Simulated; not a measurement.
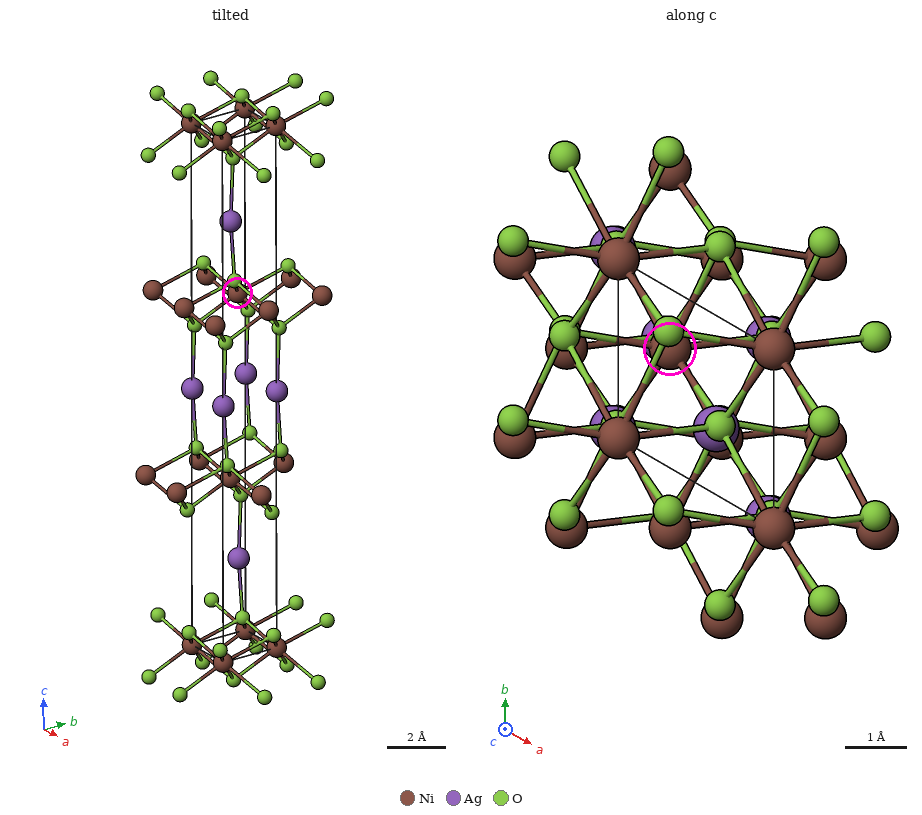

Structure drawing (ball-and-stick), viewed slightly off an axis and along the c axis. Thin lines show the drawn cell (a repeat of the simulation cell), with boundary atoms drawn in all their periodic places. Atoms just outside the outline that bond to atoms inside are added.

Lattice: a = 2.98 Å, b = 2.98 Å, c = 18.58 Å, α = 89.74°, β = 90.21°, γ = 120.14°.

The composition is NiAgO2.

**What structure would it have without the distortion?**

It is a distorted form of a rhombohedral (trigonal R) structure, space group R-3m (No. 166) within 0.60 Å: delafossite (3R) type.

**Which atom does the ring mark, and what are its neighbours?**

It is a nickel atom, bonded to six O in a distorted octahedral arrangement at about 1.6 to 2.2 Å.

Note that this is a known structure type with the cell strained and the atoms shaken on purpose, and that it hasn't been relaxed. It was run through an electronic-structure code as a DFT input.

At this level of theory the cell isn't at rest (compressed, at 16 GPa and force components up to 5.2 eV/Å), so its distances can differ from those at equilibrium, the more so the softer the solid.

Run time: the run behind this (4 atoms in its input) took 94 s of wall time on one thread (processor not recorded). The program was a development build.
